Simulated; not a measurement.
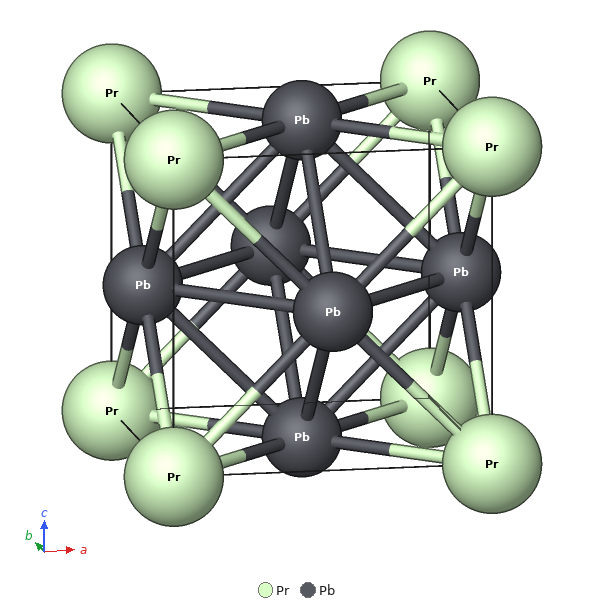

An orthographic ball-and-stick view of the structure, from a general direction. The edges of the conventional unit cell are marked.

The lattice constants are a = 4.83 Å, b = 4.83 Å, c = 4.83 Å, α = 90.00°, β = 90.00°, γ = 90.00°.

Question: Read off the composition.

Answer: PrPb$_{3}$. The cell holds 1 Pr, 3 Pb, counting shared atoms by their share.

Question: Determine the space group.

Answer: Pm-3m (No. 221), with Pr on 1a and Pb on 3c.

Question: Which textbook structure type do you recognise?

Answer: Cu₃Au (L1₂) type.

Question: How far does the bonding extend?

Answer: The bonds build a three-dimensional framework.

Provenance: a structure type known for this compound. Earlier steps of the study may have refined or changed the cell and positions. An electronic-structure calculation with the program was run on it.

A run of the calculation behind this (4 atoms in its input, 2 SCF iterations) took 14 s of wall time on 4 threads (processor not recorded). The program was a development build.
